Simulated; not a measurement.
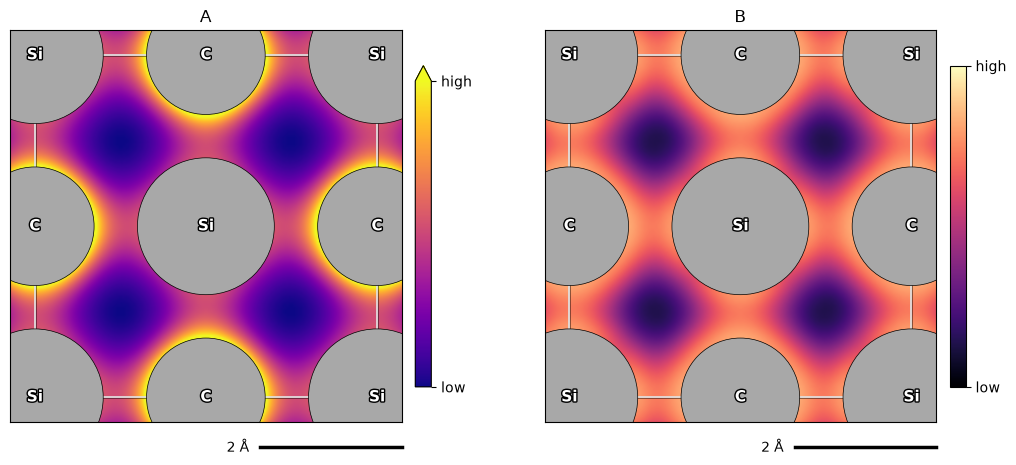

SiC: 2 fields on the (001) plane of the conventional cell, with unlabelled colour scales. Grey discs cover the atomic cores.

Space group Fm-3m; a generated structure, not necessarily the stable one; computed pressure about −38 GPa in this cell.

All numbers below come from an electronic-structure code, Kohn-Sham DFT of a periodic cell, PBE, built-in PAW.

### The panels show electron localisation function and valence pseudo-density in some order. Assign them.

Panel A: valence pseudo-density. Panel B: electron localisation function. From the grid: Si–C (2.42 Å): ρ at the midpoint is about 0.35 e/Å³; the ELF peaks at about 0.85 between the atoms.

Timing: the PBE single point behind this (2 atoms in its input) took 0.55 s of wall time on 2 threads of Arm Neoverse V2, with a peak memory of 0.27 GiB. The host was shared, so the time is rough. The program was a development build.
